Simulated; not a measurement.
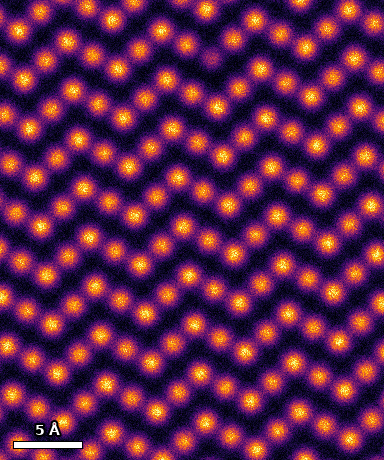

Dark-field STEM-like image of CdTe (P6_3/mmc, No. 194) along [100]. The image is simulated as a sum over atoms of Z^1.7, blurred by a 1.30 Å probe (no channelling). The probe carries 25 % of its weight in a tail 2.5 times as wide. Shot noise was added.

The sample is 2 repeats (8.5 Å) thick. One point defect was put into the perfect crystal, without relaxing the atoms around it. Brightness is counted from the darkest point of the image. Host structure: the end point of a relaxation with the program, DFT PBEsol, scalar-relativistic, plane waves, PAW; the starting structure was generated, so it need not be a known form of this composition.

Where is the defect (in Å from the left and the top edge), and what does its contrast suggest?

At about 16 Å from the left and 4 Å from the top. The column is dimmer, which points to a vacancy or a lighter atom. The column holds 2 atoms (Te) through the sample, and one Te atom is missing, so its peak drops to about 45 % of that of its equals.

Cost: the PBEsol cell relaxation behind this (4 atoms in its input) took 60 s (wall time) on one thread of Intel Xeon Platinum 8488C (Sapphire Rapids), with a peak memory of 0.62 GiB. The host was shared, so the time is rough. The program was a development build.
